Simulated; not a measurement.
System: Al (space group P6/mmm).

Calculation: plane-wave DFT, scalar-relativistic PAW made under PBE with cores redone for the functional, no dispersion; the given relaxed cell is scaled uniformly, energy at zero smearing counts from the unscaled cell, pressure at the given Fermi-Dirac smearing is positive in compression. All runs: no spin polarisation.

wave cutoff 420 eV; smearing width 0.1 eV.

Settings that differ: PBEsol: k mesh 9×9×13; RPBE: k mesh 9×9×12; revPBE: k mesh 9×9×12; V(given) differs: PBEsol 16.84 Å³/atom, RPBE 17.53 Å³/atom, revPBE 17.45 Å³/atom.

Describe the result: the energy change per atom against V/V(given), with one curve for each functional. The cases: PBEsol; RPBE; revPBE.

The fitted equilibrium volumes, smallest first, are PBEsol 16.81, revPBE 17.49, RPBE 17.57 Å³/atom. The fitted bulk moduli, smallest first, are RPBE 65.7, revPBE 66.1, PBEsol 72.2 GPa.

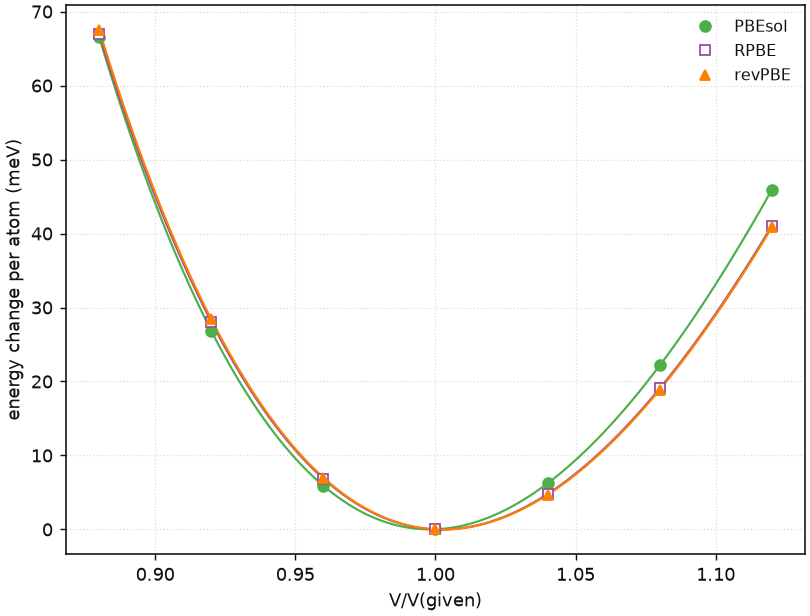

Timing: 21 timed runs behind this (inputs of 3 atoms) needed 1 to 1.7 s of wall time each (median 1.4 s), on 2 threads of Arm Neoverse V2 or Intel Xeon Platinum 8375C (Ice Lake), where recorded. Some hosts were shared, and the program was a development build.
